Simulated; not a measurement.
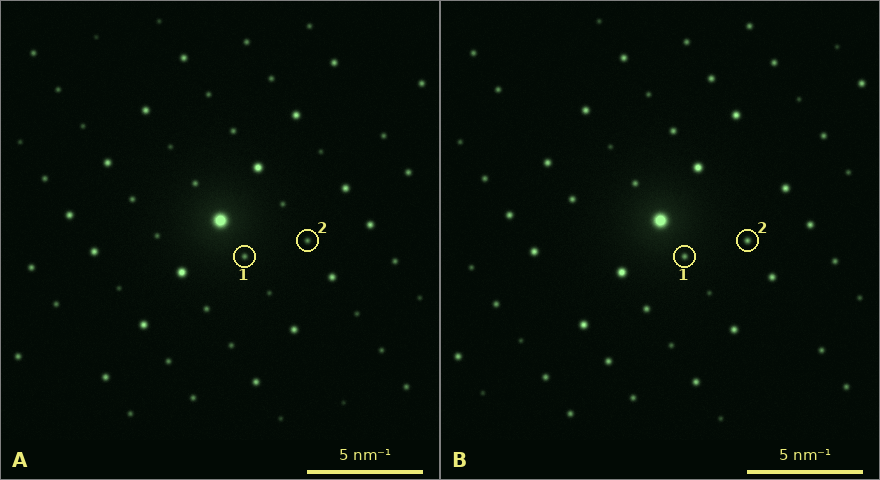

Kinematic electron diffraction patterns (120 kV, B = 0.5 Å², same scale) along [111] of the run's own cell, for the start and the end of one relaxation of Rb2PtF6 with DFT, PAW plane waves, r2scan. k mesh 5×5×5. The start is a generated model structure, and the relaxation ends in the nearest stationary point of its symmetry, not necessarily the ground state. Spot 1 is -1 1 0 and spot 2 is -2 1 1 in both.

Start structure:

```
F Pt Rb
1.0
     5.98182    0.00000    0.00000
    -2.99091    5.18041    0.00000
     0.00000    0.00000    4.81869
F Pt Rb
6 1 2
Direct
  0.15000 0.85000 0.25000
  0.15000 0.30000 0.25000
  0.70000 0.85000 0.25000
  0.85000 0.15000 0.75000
  0.30000 0.15000 0.75000
  0.85000 0.70000 0.75000
  0.00000 0.00000 0.00000
  0.33330 0.66670 0.74000
  0.66670 0.33330 0.26000
```

Question: Which pattern belongs to the start structure, and which to the relaxed one?

Answer: B is the start: its cell gives d(1) = 5.180 Å, d(2) = 2.541 Å and an angle of 42.6°. The spot positions hardly differ, so the intensities decide: those computed from the start structure match B, and A is the relaxed structure.

Question: Name reflections whose intensity changes strongly on relaxation.

Answer: 1 0 -1 comes into sight; 1 -3 2 goes from 18 to 4.4 % of the strongest spot; 2 -1 -1 goes from 15 to 5.6 % of the strongest spot; 2 1 -3 goes from 8.8 to 3.6 % of the strongest spot.

Question: What did the relaxation do to the structure and the energy?

Answer: The cell was held fixed; with the mean shift removed, the atoms moved by up to 0.17 Å relative to the cell; the space group stayed P-3m1 (No. 164); the free energy fell by 35 meV an atom.

Time and hardware: the run behind this (9 atoms in its input) needed 1.9 min on 2 threads (processor not recorded). Command: `dft run input.yaml --threads 2 --pin off --max-ram 2560MiB --backend cpu --events-out ev --progress --plain --runs-dir out`. The program was a development build.
